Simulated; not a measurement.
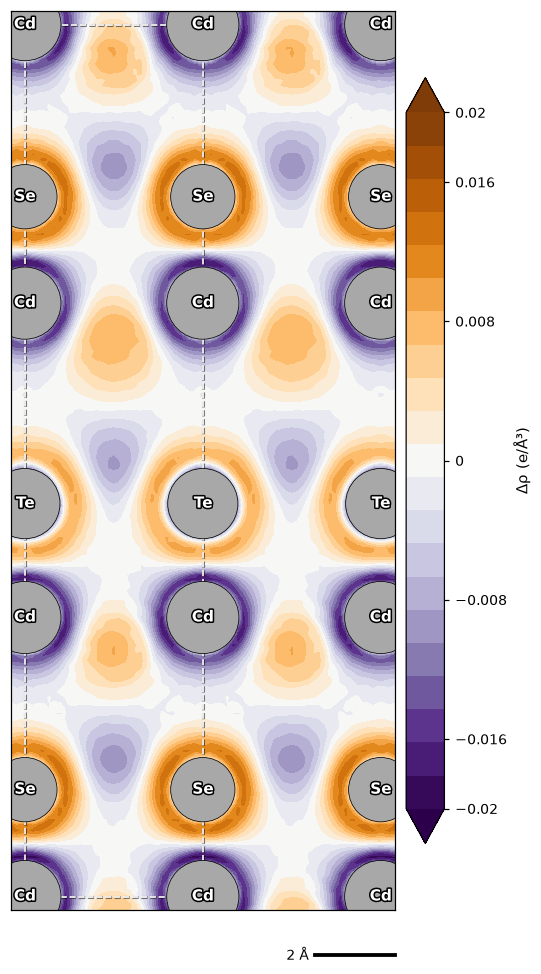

Cd₃TeSe₂. Difference of the valence pseudo-densities of two functionals at the same geometry, on the (100) plane of the calculation cell: r2SCAN less LDA.

Space group P3m1; a structure generated by program, which may or may not match a known phase.

Both computed with an electronic-structure code (plane waves, PAW), on the same k-point mesh. Grey discs cover the atomic cores.

```
Cd Te Se
1.0
     4.48214    0.00000    0.00000
    -2.24107    3.88164    0.00000
     0.00000    0.00000   21.96388
Cd Te Se
6 2 4
Cartesian
  0.0000 0.0000 21.9591
  0.0000 0.0000 7.0238
  0.0000 0.0000 14.9429
  2.2411 1.2939 3.5065
  2.2411 1.2939 10.9923
  2.2411 1.2939 18.4475
  0.0000 0.0000 9.8925
  2.2411 1.2939 13.8438
  0.0000 0.0000 2.6866
  0.0000 0.0000 17.6238
  2.2411 1.2939 6.1989
  2.2411 1.2939 21.1383
```

Where does the change of functional move the electrons?

Against LDA, r2SCAN gives less density around Cd (−0.016 e/Å³ on average at 1.1 Å from the nucleus) and more density around Se (+0.012 e/Å³ on average at 1.0 Å from the nucleus).

Wall times with 12 atoms in the input: LDA single point, 2.1 min; r2SCAN single point, 3.2 min. They ran on 4 threads of Intel Xeon 6975P-C (Granite Rapids). Each time covers all that its run computed. The hosts were shared, so the times are rough. The program was a development build.
